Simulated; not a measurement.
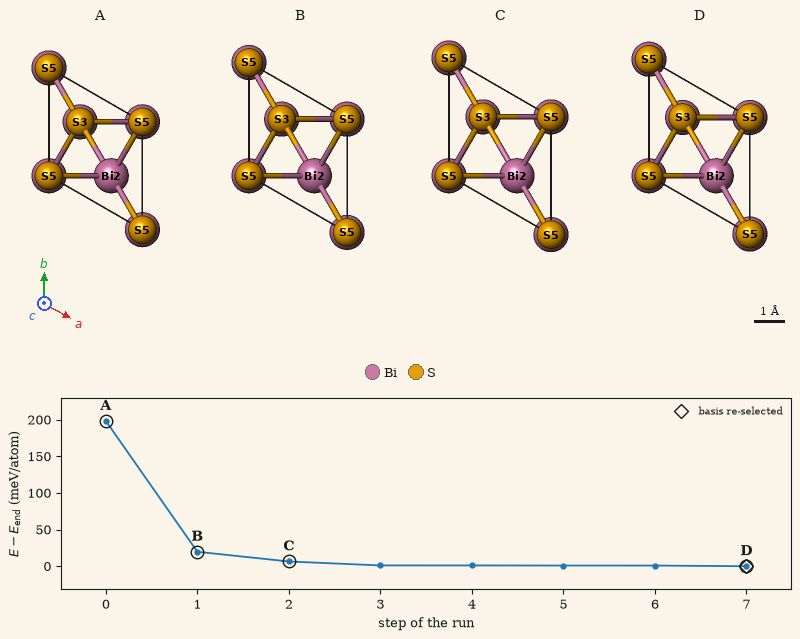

Frames of a relaxation of a crystal of Bi₂S₃ (built on the tetradymite type), marked on the history of the run. Style: ball-and-stick. Shown: the conventional cell (3 times the calculation's cell), along the c axis. Lengths and directions refer to the drawn axes.

All numbers below come from DFT, PBE-D3(BJ), plane waves, PAW.

The input:
```yaml
crystal:
  lattice:
    - [1.8572204, 1.0722666979, 8.823520976]
    - [-1.8572204, 1.0722666979, 8.823520976]
    - [0.0, -2.1445333958, 8.823520976]
  atoms:
    - { symbol: Bi, position: [0.4, 0.4, 0.4] }
    - { symbol: Bi, position: [0.6, 0.6, 0.6] }
    - { symbol: S, position: [0.21, 0.21, 0.21] }
    - { symbol: S, position: [0.79, 0.79, 0.79] }
    - { symbol: S, position: [0.0, 0.0, 0.0] }
kpoints:
  mp_grid: { grid: [8, 8, 8] }
hamiltonian:
  xc: pbe
  dispersion: d3bj
scf:
  occupations: { method: fermi_dirac, width: 0.02 }
relax:
  f_tol: 0.005
  cell: {}
```

Command:
```bash
dft run input.yaml --threads 2 --pin off --max-ram 29491MiB --backend cpu --events-out ev --progress --plain --runs-dir out
```

Question: Describe the path.

Answer: The largest moves relative to the cell, 0.084 Å, are those of S3 and S4. S4 goes along −c. By element the largest moves are S 0.084 Å, Bi 0.025 Å. The volume changes by +20.9 %, with a = b 3.714 → 4.013 Å (+8.0 %), c 26.471 → 27.428 Å (+3.6 %). Near-neighbour distances that change, for instance: Bi1–S5 2.777 → 2.967 Å, Bi1–S4 2.617 → 2.730 Å. Among the angles between lasting bonds that change: S4–Bi1–S4 90.4° → 94.6°, Bi1–S4–Bi1 90.4° → 94.6°, S4–Bi1–S5 92.7° → 90.0°. The space group stays R-3m (No. 166). Over 6 accepted moves (7 points after the start) the energy falls by 198 meV per atom. Largest force component: 0.84 eV/Å at the start, 0.0013 eV/Å at the end. The pressure goes from 17.29 to 0.02 GPa. At 1 point the geometry stayed and the basis and grid were re-selected for the new cell (energy shift of 0.9 meV per atom at most each time). Energy changes below include the shifts from bases selected anew. From step 0 to 1: Bi atoms move most (0.07 Å), volume +14.2 %, energy −179 meV per atom. From step 1 to 2: S atoms move most (0.19 Å), volume +6.7 %, energy −13.3 meV per atom. From step 2 to 7: S atoms move most (0.07 Å), volume −0.8 %, energy −6.5 meV per atom.

The PBE-D3(BJ) relaxation behind this (5 atoms in its input) took 28 s on 2 threads of AMD EPYC 7R13 (Zen 3), with a peak memory of 0.65 GiB. The host was shared, so the time is rough. The program was a development build.
